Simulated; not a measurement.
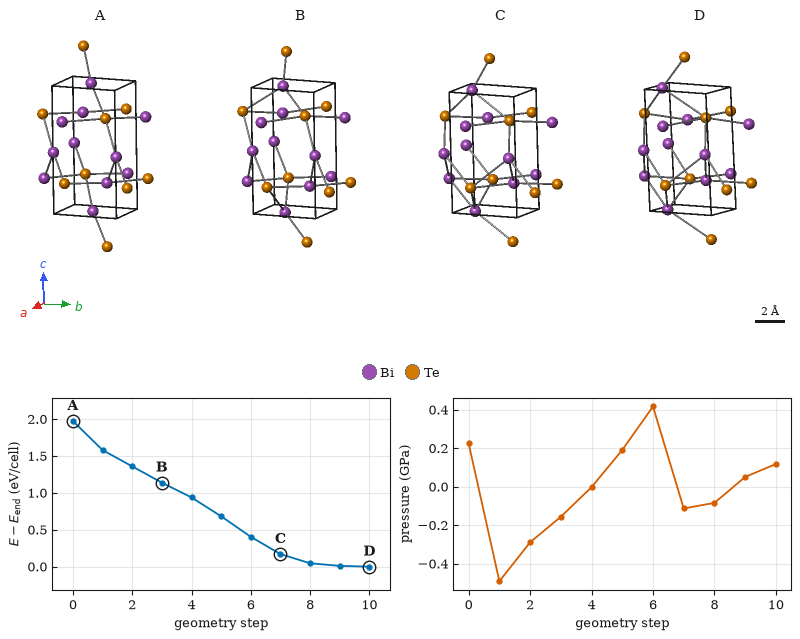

Frames of a relaxation of crystalline Bi₂Te (a generated structure, set up in P1) (coarse preliminary run), marked on the history of the run. Style: ball-and-stick. Shown: the cell of the calculation, slightly off an axis.

These are results of DFT PBE, scalar-relativistic, plane waves, PAW, not measurements. Settings: plane-wave cutoff 420 eV; k-point mesh 4 × 4 × 4; occupations gaussian; smearing width 0.2 eV; no spin polarisation; cell and atoms relaxed; force threshold 0.025 eV/Å; at most 60 steps.

Describe the path.

The run was cut off at its time limit before the relaxation converged, so the last structure is only a point on the way. The largest move relative to the cell is that of a Bi atom, 1.73 Å along [1 −1 0]. By element the largest moves are Bi 1.73 Å, Te 0.75 Å. The volume changes by −9.9 %, with a 5.499 → 5.332 Å (−3.0 %), b 5.320 → 5.021 Å (−5.6 %), c 8.986 → 8.589 Å (−4.4 %), α 88.2° → 89.3°, β 86.9° → 83.0°, γ 69.6° → 76.1°. Near-neighbour distances that change, for instance: Bi–Te 4.264 → 3.112 Å, Bi–Te 4.173 → 3.213 Å, Bi–Bi 4.118 → 3.186 Å, Bi–Te 4.300 → 3.680 Å. New near contacts form, among them: Bi–Te (4.17 → 3.21 Å), Bi–Te (4.26 → 3.11 Å). Bond angles that change, for instance: Bi–Te–Bi 91.1° → 65.3°, Bi–Te–Bi 93.5° → 68.2°, Te–Bi–Te 173.5° → 150.4°. The space group stays P1 (No. 1). After 10 geometry steps the energy has fallen by 1.974 eV per cell of the calculation. Largest force component: 1.7 eV/Å at the start, 0.17 eV/Å at the end. Pressure: 0.22 GPa at the start and 0.12 GPa at the end. The run took 9.6 min on 1 thread of Arm Neoverse V1, on a shared host, peak memory 0.64 GiB. From step 0 to 3: a Bi atom moves most (0.53 Å), volume −2.8 %, energy −0.835 eV per cell of the calculation. From step 3 to 7: a Bi atom moves most (0.78 Å), volume −3.9 %, energy −0.968 eV per cell of the calculation. From step 7 to 10: a Bi atom moves most (0.42 Å), volume −3.6 %, energy −0.171 eV per cell of the calculation.

```tsv
step	E − E(0), meV/atom	largest force component, eV/Å	pressure, GPa	volume, Å³/atom
0	0.00	1.6971	0.22	41.006
1	-65.61	0.6077	-0.49	40.870
2	-102.40	0.6895	-0.29	40.317
3	-139.17	0.5980	-0.16	39.849
4	-172.61	0.4092	0.00	39.461
5	-215.21	0.4602	0.19	39.053
6	-261.56	0.5583	0.42	38.561
7	-300.56	0.2402	-0.11	38.305
8	-321.40	0.1528	-0.08	37.618
9	-327.22	0.1246	0.05	37.305
10	-329.03	0.1740	0.12	36.935
```
